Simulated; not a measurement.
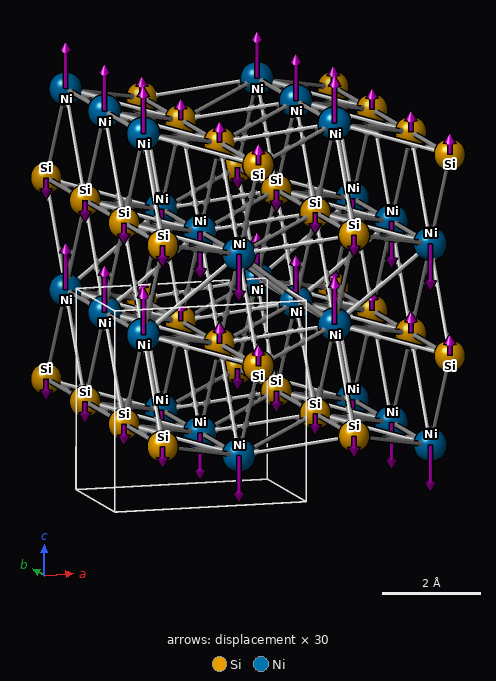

A relaxation of solid SiNi (built on the AuCd (B19)_51 type) (coarse preliminary run). The starting structure is drawn; purple arrows show the displacements (the part carried along by the change of the cell is left out), 30 times their true length.

A ball-and-stick model of the cell of the calculation, repeated 2 × 3 × 2 with one cell outlined, seen slightly off an axis.

Case: AuCd (B19) type (Pmma, No. 51).

Theory: DFT PBE, scalar-relativistic, plane waves, PAW.

The input:
```yaml
crystal:
  lattice:
    - [4.1030228368, 0.0, 0.0]
    - [0.0, 2.7152357008, 0.0]
    - [0.0, 0.0, 4.1892207956]
  atoms:
    - { symbol: Si, position: [0.75, 0.0, 0.687] }
    - { symbol: Si, position: [0.25, 0.0, 0.313] }
    - { symbol: Ni, position: [0.75, 0.5, 0.188] }
    - { symbol: Ni, position: [0.25, 0.5, 0.812] }
basis:
  ecutwfc: 420
kpoints:
  mp_grid: { grid: [4, 6, 4] }
hamiltonian:
  xc: pbe
scf:
  occupations: { method: gaussian, width: 0.1 }
  lower_state_search: "off"
output:
  forces: true
  stress: true
  eigenvalues: true
relax:
  adjacent_minimum: "off"
  f_tol: 0.04
  max_steps: 70
  cell: { stress_tol: 0.4 }
```

Command:
```bash
dft run input.yaml --threads 1 --pin off --max-ram 2560MiB --backend cpu --events-out ev --progress --plain --runs-dir out
```

Atoms of which element are displaced furthest, and by how much?

Nickel: up to 0.034 Å, against 0.016 Å for silicon.

What happened in the run?

Over 6 accepted moves (7 points after the start) the energy falls by 40.4 meV per atom. Largest force component: 0.58 eV/Å at the start, 0.015 eV/Å at the end. Pressure: −3.14 GPa at the start and 0.11 GPa at the end. At 1 point the geometry stayed and the basis and grid were re-selected for the new cell (energy shift of 0.1 meV per atom at most each time). The largest moves relative to the cell, 0.034 Å, are those of Ni3 and Ni4. Ni4 goes along +c. By element the largest moves are Ni 0.034 Å, Si 0.016 Å. The volume changes by −1.5 %, with a 4.103 → 4.399 Å (+7.2 %), b 2.715 → 2.584 Å (−4.8 %), c 4.189 → 4.045 Å (−3.4 %). Among the contacts that change: Si1–Ni3 2.500 → 2.361 Å, Si1–Si1 2.715 → 2.584 Å, Ni3–Ni3 2.715 → 2.584 Å, Si1–Ni4 2.515 → 2.604 Å. The space group stays Pmma (No. 51). The run took 20 s on 1 thread of Intel(R) Xeon(R) Platinum 8488C (Sapphire Rapids), on a shared host, peak memory 0.41 GiB.

Limits of the set-up: the k-point mesh may be coarse for a cell with partly filled bands.
